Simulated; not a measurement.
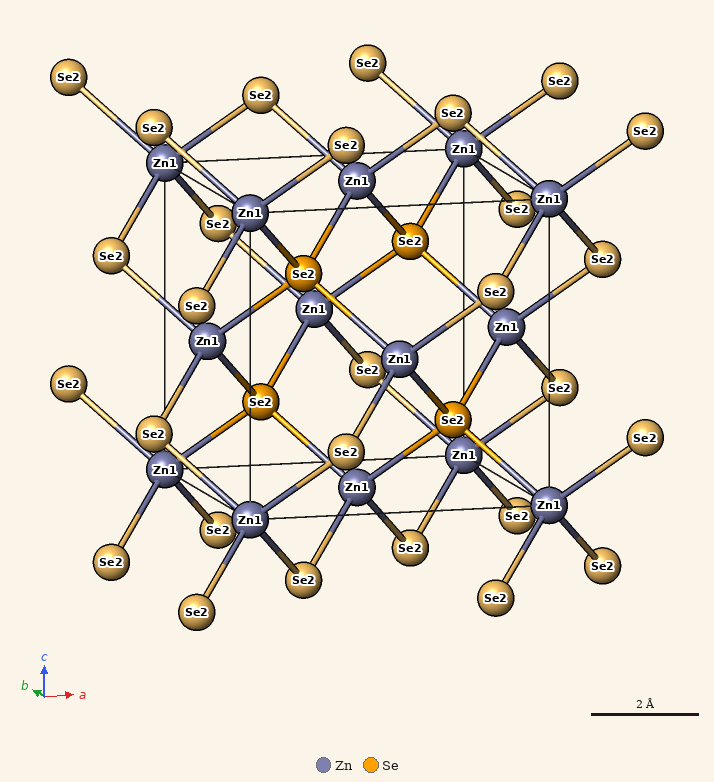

Fig. 1: The structure as given in the input (ball-and-stick view of the cell 4 times as large as that of the calculation, set on its symmetry axes, seen slightly off an axis; neighbours outside the cell are drawn fainter; atoms are numbered from 1 in the order of the input). An atom can appear more than once, as a periodic image. Near neighbours in the periodic cell (some may lie outside the picture): Zn has 4 Se at 2.53 Å; Se has 4 Zn at 2.53 Å.

Single-point calculation, with input and output: ZnSe

System: ZnSe (2 atoms in the cell).
Method: DFT LDA, scalar-relativistic, plane waves, PAW, no spin polarisation.

Figures and captions count atoms from 1; the log counts them from 0 in places.

### Log
```
Engine: dft, x86_64-unknown-linux-gnu
Pseudopotentials: kind: paw
Pseudopotential: Zn, paw, valence charge 12, recommended cutoff 420 eV (normal), Zn.paw
Pseudopotential: Se, paw, valence charge 16, recommended cutoff 420 eV (normal), Se.paw
Functional definition: SPW92
  exchange = slater_x
  correlation = pw_c
Crystal: 2 atoms, lattice volume = 49.842 Å³
Basis set: ecut = 420 eV, 941 PW (Γ)
Bands: 18, of which v1, the nominal top of the filled ones, is band 14 counted from 1 (13 counted from 0)
Symmetry: 24 space group operations
Space group: F-43m (ITA 216), of the structure as read, at distance tolerance 3.7e-5 Å
k-points: 16 of 216 (time reversal used)
Non-local potential: Zn, projectors of the file, l = 0: 2, l = 1: 2, l = 2: 3, l = 3: 1
Non-local potential: Se, projectors of the file, l = 0: 2, l = 1: 2, l = 2: 3, l = 3: 1
PAW form: soft (Blöchl's): semilocal exchange-correlation on the pseudo side does not see the compensation charge
PAW frozen core: Zn, regenerated for the run's functional, and the local potential with it (the file was generated under x = pbe(κ = 0.804, μ = 0.2195149727645171), c = pbe(β = 0.06672455060314922))
PAW frozen core: Se, regenerated for the run's functional, and the local potential with it (the file was generated under x = pbe(κ = 0.804, μ = 0.2195149727645171), c = pbe(β = 0.06672455060314922))
PAW one-centre angular grid: Zn, 590 points (default); XC on 64 Gauss nodes
PAW one-centre angular grid: Se, 590 points (default); XC on 64 Gauss nodes
Initial density: superposition of atomic densities (neutral atoms: chi_scale 0, normalization atom), corrected by the library's trained network
Initial wavefunctions: pseudopotential atomic-orbital guess
Functional: x = slater, c = lda
SCF iter   1: F=—  HF=-8630.669489 eV  |F-HF|=—  |Δ(HF+E_count)|=         —  Δρ=5.15e-3  dr2=9.06e-3  ethr=1.77e-3  ⟨swp⟩=5.8  Hψ=1435  notcnv=0
preconditioner: auto → none  [insulator: Δε(μ)=0.638 eV  Ē_g=11.416 eV  σ=0.050 eV  W_gap=1.00  n_scr=14 (ndim 8)  ℏωp=22.3 eV  f_vac=0.143  D(μ)=0.00/eV (n_scr^D=0)  ε∞_Penn≈4.8]
SCF iter   2: F=—  HF=-8630.666786 eV  |F-HF|=—  |Δ(HF+E_count)|=   2.70e-3  Δρ=2.04e-3  dr2=9.51e-4  ethr=3.24e-5  ⟨swp⟩=2.1  Hψ=621  notcnv=0
SCF iter   3: F=—  HF=-8630.666656 eV  |F-HF|=—  |Δ(HF+E_count)|=   1.30e-4  Δρ=1.11e-3  dr2=2.65e-4  ethr=3.40e-6  ⟨swp⟩=2.0  Hψ=370  notcnv=0
SCF iter   4: F=—  HF=-8630.666641 eV  |F-HF|=—  |Δ(HF+E_count)|=   1.52e-5  Δρ=3.84e-4  dr2=6.73e-5  ethr=9.47e-7  ⟨swp⟩=2.0  Hψ=415  notcnv=0
SCF iter   5: F=—  HF=-8630.666606 eV  |F-HF|=—  |Δ(HF+E_count)|=   3.53e-5  Δρ=2.64e-5  dr2=5.12e-7  ethr=2.40e-7  ⟨swp⟩=2.0  Hψ=416  notcnv=0
SCF iter   6: F=-8630.666606 eV  HF=-8630.666606 eV  |F-HF|=7.07e-9  |Δ(HF+E_count)|=   1.30e-7  Δρ=6.70e-6  dr2=1.05e-8  ethr=3.57e-10  ⟨swp⟩=5.1  Hψ=1304  notcnv=0
SCF 1 converged in 6 iterations: F = -8630.666606 eV  dr2 = 1.05e-8
  greatest PAW one-centre occupation: 1.000 electrons in one spin orbital (limit 2), on the Se atom at site 1 (counted from 0), in its partial waves of l = 2
SCF converged after 6 iterations
Free energy (F): -8630.666606 eV
Harris-Foulkes:  -8630.666606 eV  (|F-HF|=7.07e-9)
Internal energy: -8630.666606 eV  (E = F + TS)
E sigma→0 (E₀):  -8630.666606 eV
Fermi energy:    5.620503 eV
--- Per-component energies (eV) ---
  E_band       = -420.693582
  E_kinetic    = 248.764471
  E_local      = -4538.749075  (includes V_loc(G=0)·N_el)
  E_nonlocal   = 28.581301
  E_hartree    = 2088.882352
  E_xc         = -237.555174
  E_vxc        = -150.068427  (∫ρ·V_xc dr)
  E_paw        = -3584.586073  (= ΣΔE_a)
  E_vpaw       = -186.985588  (= ΣTr[D̂ρ^β])
  E_aug_tail   = -0.000977  (compensation charges beyond the density's cutoff)
  E_ewald      = -2639.777935
  E_core_change = 3.774504  (= ΣΔE_core)
  E_smearing   = -0.000000  (= −TS)
  E_closure    = -0.000000  (closes the sum)
  Σ components = -8630.666606   (vs F -8630.666606, Δ=0.00e0)
--- Forces (eV/Å), atoms counted from 1 ---
  atom   1  Zn     0.00000000     0.00000000     0.00000000
  atom   2  Se    -0.00000000     0.00000000     0.00000000
  max |Σ_I F_I| component: 1.43e-16 eV/Å
--- Stress (GPa, compression-positive) ---
       -7.432073      -0.000000      -0.000000
       -0.000000      -7.432073       0.000000
       -0.000000       0.000000      -7.432073
  P = ⅓ Tr σ = -7.4321 GPa (-74.321 kbar)
--- Band table (eV; the first three rows and the last of 16) ---
  k-point 0: bands = ["-41.6093", "-41.6093", "-41.6093", "-41.6062", "-41.6062", "-7.5058", "-1.0993", "-1.0993", "-1.0993", "-0.8150", "-0.8150", "5.2777", "5.2777", "5.2777", "5.9593", "10.9977", "10.9977", "10.9977"]
  k-point 1: bands = ["-41.6093", "-41.6093", "-41.6093", "-41.6062", "-41.6062", "-7.3606", "-1.0784", "-1.0784", "-1.0762", "-0.8162", "-0.8162", "3.3998", "5.0617", "5.0617", "7.3322", "10.9053", "11.3562", "11.3562"]
  k-point 2: bands = ["-41.6093", "-41.6092", "-41.6092", "-41.6061", "-41.6061", "-7.0402", "-1.0431", "-1.0431", "-0.9295", "-0.8099", "-0.8099", "1.4836", "4.6918", "4.6918", "7.5769", "11.6310", "11.6310", "12.2966"]
  k-point 15: bands = ["-41.6093", "-41.6092", "-41.6091", "-41.6062", "-41.6061", "-6.6421", "-1.0012", "-0.9348", "-0.8718", "-0.8023", "-0.6007", "0.9164", "2.9652", "3.0714", "9.6400", "9.7246", "13.0887", "13.5000"]
```

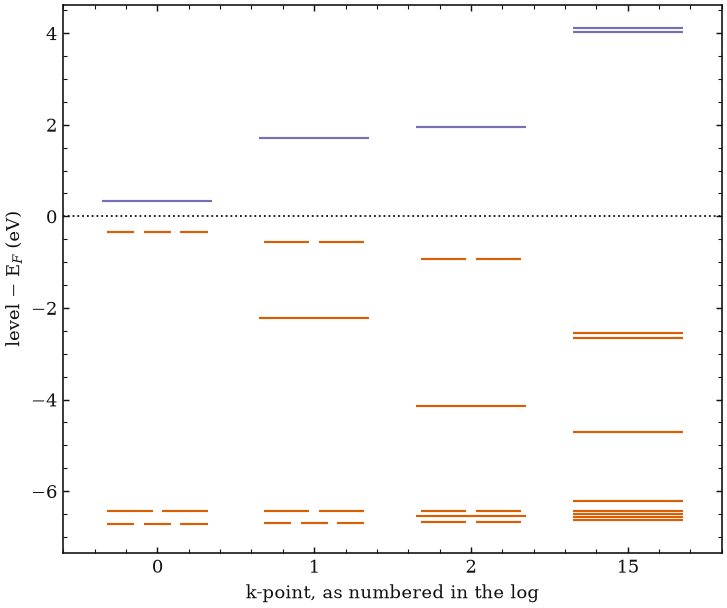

Fig. 2: Kohn–Sham levels near the Fermi level (dotted) at the few k-points that the log prints; levels within 0.02 eV of each other stand side by side. Among these points the highest filled and lowest empty levels are 0.68 eV apart, which is the gap on the mesh.

The run was set up as follows.

### Input
```yaml
crystal:
  lattice:
    - [0.0, 2.9209304819, 2.9209304819]
    - [2.9209304819, 0.0, 2.9209304819]
    - [2.9209304819, 2.9209304819, 0.0]
  atoms:
    - { symbol: Zn, position: [0.0, 0.0, 0.0] }
    - { symbol: Se, position: [0.25, 0.25, 0.25] }
basis:
  ecutwfc: 420
kpoints:
  mp_grid: { grid: [6, 6, 6] }
hamiltonian:
  xc: lda
scf:
  occupations: { method: gaussian, width: 0.05 }
output:
  forces: true
  stress: true
  eigenvalues: true
```

Command:
```bash
dft run input.yaml --threads 4 --pin off --max-ram 12288MiB --backend cpu --events-out ev --progress --plain --runs-dir out
```

### Summary

- outcome: converged
- space group (tolerance 0.01 Å): F-43m (216)
- electrons treated: 28
- free energy: −8630.6666 eV
- Fermi energy: 5.621 eV
- gap on the k-point mesh: 0.68 eV
- pressure: −7.43 GPa
- largest force (length of the vector): under 0.001 eV/Å
- hardware: 4 threads of Intel Xeon (Granite Rapids), 192 GiB of memory available, shared host
- peak memory: 0.35 GiB

### Remarks

The cell is under a tension of 7.4 GPa at this level, so it is not at its volume of zero pressure.
